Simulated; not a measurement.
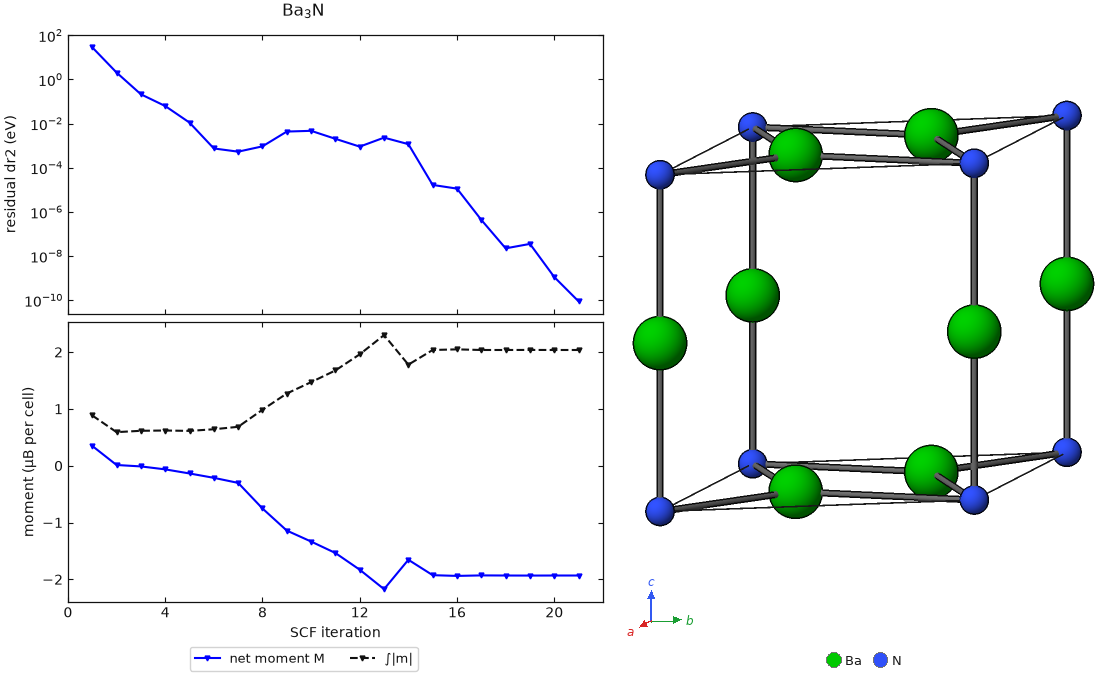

Beside the plot: the structure in its conventional cell.

Figure. SCF iterations of a calculation: density residual dr2, magnetic moments. The run: Ba3N (P6/mmm, 4 atoms in the cell), by DFT PBE, scalar-relativistic, plane waves, PAW; cutoff 420 eV, 6×6×4 k-mesh, Gaussian smearing of 0.1 eV, collinear spins. dr2 is the charge part; the magnetisation has a residual of its own.

It converged, after 21 iterations. The residual falls unevenly and jumps up by a factor of two or more twice on the way down. The program keeps the magnetisation out of the quasi-Newton mixer until iteration 6 and then restarts the mixer with it. The program put off closing at iteration 18, as the moment had not settled. The residual starts near 30 and ends near 9 × 10⁻¹¹ eV. The net moment goes from 0.3 to −1.9 μB per cell. ∫|m| ends at 2.0 μB.

Timing: the PBE single point behind this (4 atoms in its input) took 19 s (wall time) on one thread of Intel Xeon Platinum 8488C (Sapphire Rapids), with a peak memory of 0.54 GiB. The host was shared with other jobs. The program was a development build.
